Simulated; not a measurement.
System Te2Mo (space group P4_2/mnm, No. 136); source of the atomic positions: the end point of a relaxation with DFT, PBEsol, plane waves, PAW; the starting structure was generated, so it need not be a known form of this composition.

```cif
data_structure
_symmetry_space_group_name_H-M 'P 1'
_symmetry_Int_Tables_number 1
_cell_length_a 6.6613
_cell_length_b 6.6613
_cell_length_c 3.4570
_cell_angle_alpha 90.000
_cell_angle_beta 90.000
_cell_angle_gamma 90.000
_cell_volume 153.40
loop_
_atom_site_label
_atom_site_type_symbol
_atom_site_fract_x
_atom_site_fract_y
_atom_site_fract_z
_atom_site_occupancy
Mo1 Mo 0.00000 0.00000 0.00000 1
Mo2 Mo 0.50000 0.50000 0.50000 1
Te1 Te 0.28217 0.28217 0.00000 1
Te2 Te 0.21783 0.78217 0.50000 1
Te3 Te 0.78217 0.21783 0.50000 1
Te4 Te 0.71783 0.71783 0.00000 1
```

Bonds are taken as Mo–Te below 3 Å. Atoms with one bond or none are removed and atoms with two bonds are replaced by edges, until no such atom is left.

Derive the underlying net.

The result is a binodal (3,6)-connected, three-periodic net: Te is a 3-connected node; Mo is a 6-connected node, in the ratio 2:1. It is the rtl net, known from rutile. It is a single net, without interpenetration.

| node | links | point symbol | coordination sequence |
| --- | --- | --- | --- |
| Te | 3 | 4·6² | 3 14 19 62 |
| Mo | 6 | 4²·6¹⁰·8³ | 6 10 38 34 |

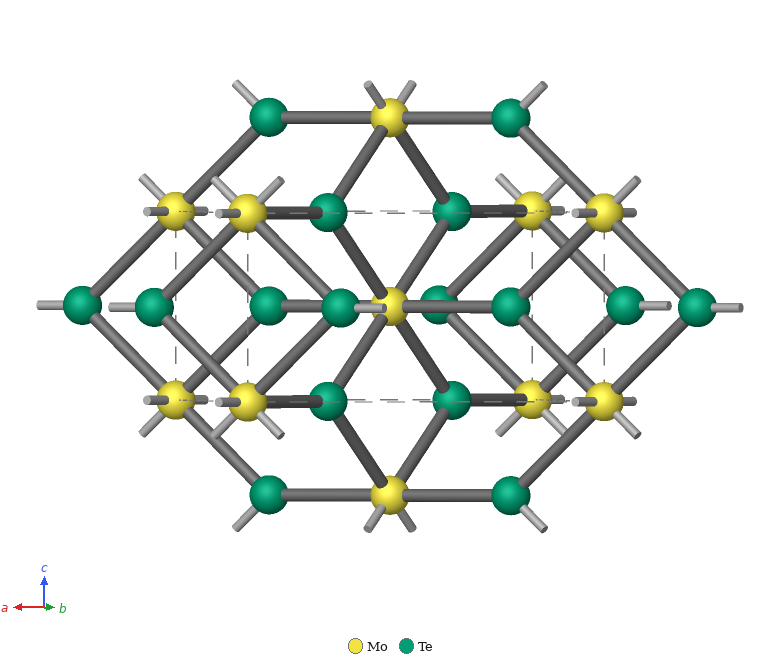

Nodes are coloured by topological kind. Edges to nodes outside the piece are drawn as stubs.

Time and hardware: the PBEsol relaxation behind this (6 atoms in its input) took 47 s of wall time on 2 threads of AMD EPYC 7R13 (Zen 3), with a peak memory of 0.67 GiB. The command was `dft run input.yaml --threads 2 --pin off --max-ram 20275MiB --backend cpu --events-out ev --progress --plain --runs-dir out`. The host was shared, so the time is rough. The program was a development build.
